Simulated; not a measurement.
System: Cd3TeSe2, space group I-4m2, 6 atoms in the cell.

```
Cd Te Se
1.0
    -2.24333    2.24333    9.48162
     2.24333   -2.24333    9.48162
     2.24333    2.24333   -9.48162
Cd Te Se
3 1 2
Direct
  0.84132 0.84132 0.00000
  0.50000 0.50000 0.00000
  0.15868 0.15868 0.00000
  0.25000 0.75000 0.50000
  0.57913 0.07913 0.50000
  0.92087 0.42087 0.50000
```

DFT r2SCAN, scalar-relativistic, plane waves, PAW, no spin polarisation, 12×12×12 k mesh, 500 eV cutoff.

Predict the main features of the band structure. The path is Γ–X–P–N–Γ–M–S|S0–Γ|X–R|G–M.

The material is gapped. The gap along this path is 0.85 eV and direct: both edges lie at Γ. Two bands meet at the valence-band top at Γ: it is doubly degenerate (spin aside). The next level lies only 0.11 eV lower. The top valence band spans 1.7 eV and the lowest conduction band 3.2 eV. The direct gaps are 4.94 eV at X, 5.23 eV at P and 0.85 eV at Γ.

The structure is an invented one, so it need not be a known or stable phase. Spin-orbit coupling is left out, which matters for Te.

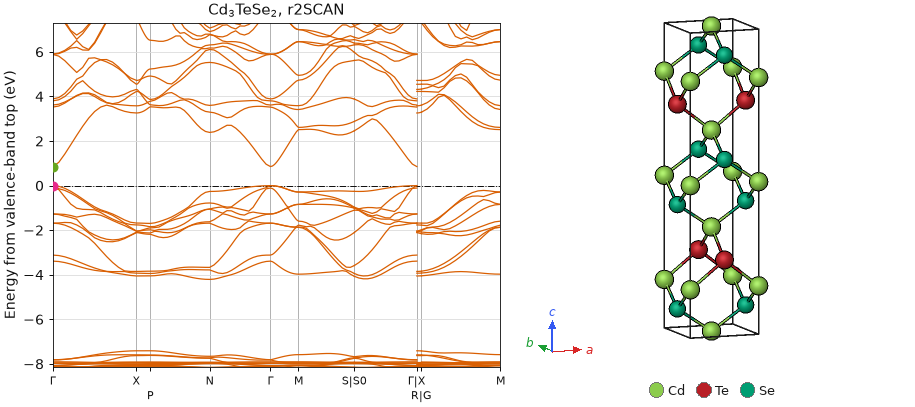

Band structure, beside the structure. Energies are counted from the top of the valence band.

Cost: the r2SCAN single point behind this (6 atoms in its input) needed 11 min (wall time) on one thread of Intel Xeon 6975P-C (Granite Rapids), with a peak memory of 2.2 GiB. Launch command: `dft run input.yaml --threads 1 --pin off --max-ram 2560MiB --backend cpu --events-out ev --progress --plain --runs-dir out`. The host was shared, and the program was a development build.
